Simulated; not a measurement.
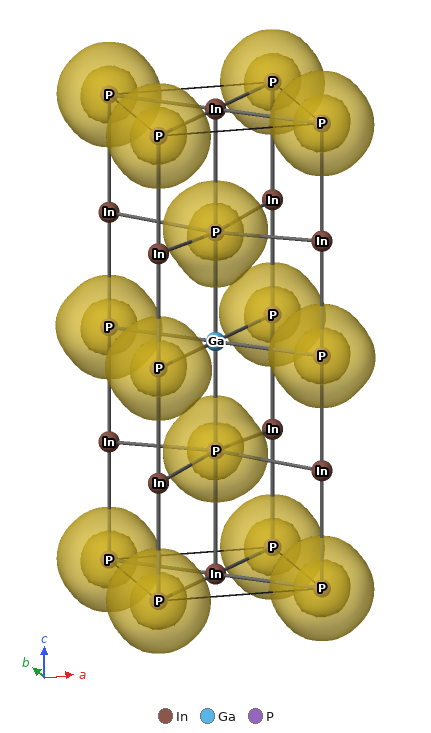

Figure 1: In3GaP4. Isosurface of the ELF at 0.7 (yellow), seen slightly off an axis. Core shells and regions of very low density are left out. Sticks mark near contacts.

Space group P4/mmm; a structure generated by program, which may or may not match a known phase.

These are results of an electronic-structure code, DFT PBE, scalar-relativistic, plane waves, PAW, not measurements.

Core electrons are frozen (PAW), and the valence fields are smoothed inside the atomic spheres.

Describe the localisation domains.

The ELF exceeds this value in four regions wrapped around P (the valence shell of each), counted in one cell of 8 atoms. Any copies at cell faces, edges or corners count once. Along the contacts the grid gives the following. Ga–P (2.55 Å): the ELF peaks at about 0.90 in the valence shell of P, 0.8 Å from its nucleus, and is about 0.70 at the midpoint. In–P (2.69 Å): the ELF peaks at about 0.85 in the valence shell of P, 0.8 Å from its nucleus, and is about 0.45 at the midpoint.

Run time: the PBE cell relaxation behind this (8 atoms in its input) took 6.4 min on one thread of Intel Xeon at 2.5 GHz (Skylake/Cascade Lake), with a peak memory of 0.67 GiB. The host was shared, and the program was a development build.
